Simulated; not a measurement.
**TiO$_{2}$: density, localisation and related maps**

Input

```
crystal:
  lattice:
    - [0.0, 2.3968295068, 2.3968295068]
    - [2.3968295068, 0.0, 2.3968295068]
    - [2.3968295068, 2.3968295068, 0.0]
  atoms:
    - { symbol: Ti, position: [0.0, 0.0, 0.0] }
    - { symbol: O, position: [0.75, 0.75, 0.75] }
    - { symbol: O, position: [0.25, 0.25, 0.25] }
kpoints:
  mp_grid: { grid: [10, 10, 10] }
  band_path:
    path:
      - [0.0, 0.0, 0.0]
      - [0.5, 0.0, 0.5]
      - [0.625, 0.25, 0.625]
      - [0.375, 0.375, 0.75]
      - [0.5, 0.5, 0.5]
      - [0.5, 0.25, 0.75]
      - [0.0, 0.5, 0.5]
    npoints: 1
hamiltonian:
  xc: r2scan
scf:
  occupations: { method: fixed }
  n_extra_bands: 4
output:
  forces: true
  stress: true
  eigenvalues: true
  write_density: true
  write_potential: true
  elf: true
  volumetric_format: npy
```

Launched as:

```sh
dft run input.yaml --threads 2 --pin off --max-ram 29491MiB --backend cpu --events-out ev --progress --plain --runs-dir out
```

Below, planes, directions and counts refer to the conventional cell (a = 4.79 Å, b = 4.79 Å, c = 4.79 Å, α = 90.00°, β = 90.00°, γ = 90.00°).

Space group Fm-3m; a cell that goes back to a database of computed crystals (as listed there, or changed since), not necessarily the ambient phase; started from the cubic fluorite host prototype, which need not be the ambient phase; computed without spin polarisation.

These are results of DFT, r2SCAN, plane waves, PAW, not measurements.

The density is the valence pseudo-density of a PAW calculation; it isn't the true density close to the nuclei.

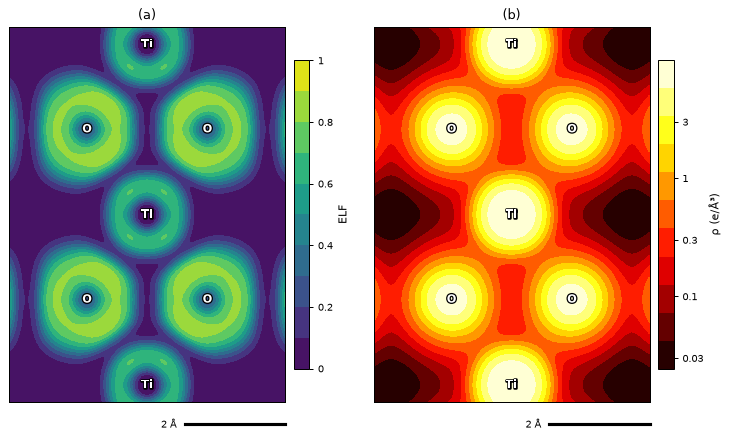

Figure 1. (a) electron localisation function; (b) valence electron density on the (101) plane of the conventional cell.

**What does the map show?**

- The section cuts through Ti and O sites.
- Ti–O (2.08 Å): ρ at the midpoint is about 0.54 e/Å³; the ELF peaks at about 0.85 in the valence shell of O, 0.6 Å from its nucleus, and is about 0.20 at the midpoint: no localised pair shows between them.
- Between the atoms the lowest density in this plane is 0.02 e/Å³.
- The features right at Ti lie inside the PAW spheres, where the map follows smoothed inner orbitals and isn't to be read closely.

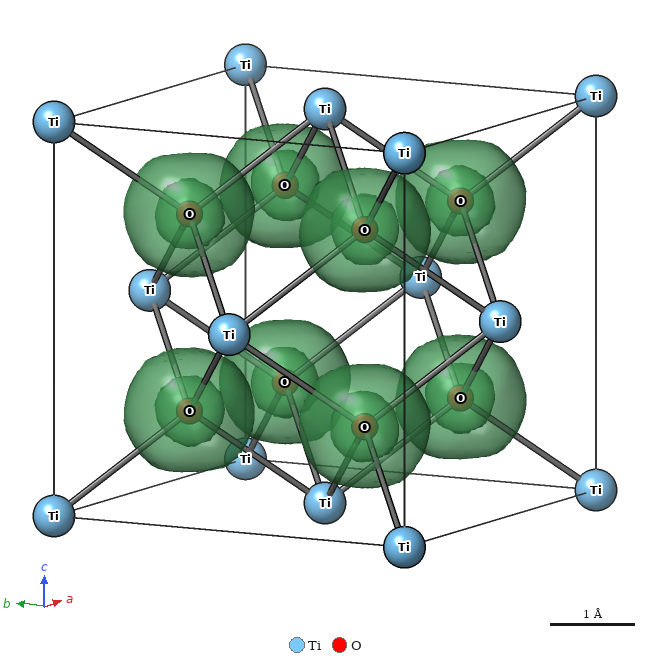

Figure 2. Isosurface of the electron localisation function at 0.75 (green), seen at an oblique angle. Only the valence region is drawn (cores and ρ < 0.01 e/Å³ removed). Sticks mark near contacts.

**What do the ELF domains correspond to?**

The surface consists of eight regions wrapped around O (the valence shell of each), counted in one cell of 12 atoms. Any copies at cell faces, edges or corners count once.

**Does the calculation give a band gap?**

It is gapped, with a Kohn–Sham gap of 1.5 eV at the computed k-points, an upper bound to the gap of this method.

Cost: the r2SCAN single point behind this (3 atoms in its input) took 2.4 s (wall time) on 2 threads of AMD EPYC 7R13 (Zen 3), with a peak memory of 0.4 GiB. The machine was shared, and the program was a development build.
